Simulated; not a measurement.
CeSi (4 atoms in the cell), run with an electronic-structure code.

```
crystal:
  lattice:
    - [3.838571, 0.0, 0.0]
    - [-1.919286, 1.108101, 8.606676]
    - [1.919286, -3.324304, 0.0]
  atoms:
    - { symbol: Ce, position: [0.22101, 0.66303, 0.22101] }
    - { symbol: Ce, position: [0.77899, 0.33697, 0.77899] }
    - { symbol: Si, position: [0.3843, 0.1529, 0.3843] }
    - { symbol: Si, position: [0.6157, 0.8471, 0.6157] }
  symmetry: { tolerance: 0.0003 }
kpoints:
  mp_grid: { grid: [6, 6, 6], shift: [0, 0, 0] }
magnetization:
  spin_polarized: false
scf:
  occupations: { method: fermi_dirac }
  max_iter: 75
hamiltonian:
  pseudopotentials: { kind: paw }
  xc: r2scan
  hubbard:
    projectors: all-electron-ortho-atomic
    sites: [{ species: Ce, l: f, u_eff: 6.88 }]
basis:
  ecutwfc: "50 eV"
output:
  forces: true
  stress: true
  eigenvalues: true
```

Launched with:
```bash
dft run input.yaml --threads 1 --pin off --max-ram 2560MiB --backend cpu --events-out ev --progress --plain --runs-dir out
```

How does the iteration go?

Converged, in 11 iterations in all. There are 2 passes, of 9 and 2 iterations. In pass 1, the residual falls at every step. The input holds a fault (a cutoff far too low). The SCF closed all the same, which doesn't make the results meaningful for the real system.

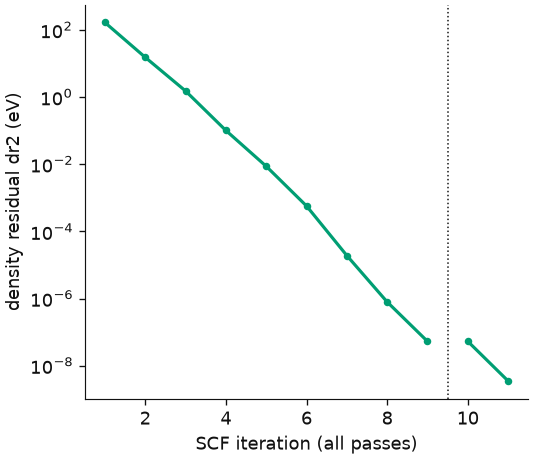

SCF iterations of a calculation: density residual dr2. The dotted line parts a first SCF on fewer bands from the closing SCF on all bands, which starts from the first one's density.

The run behind this (4 atoms in its input) took 2.5 s (wall time) on one thread (processor not recorded). The program was a development build.
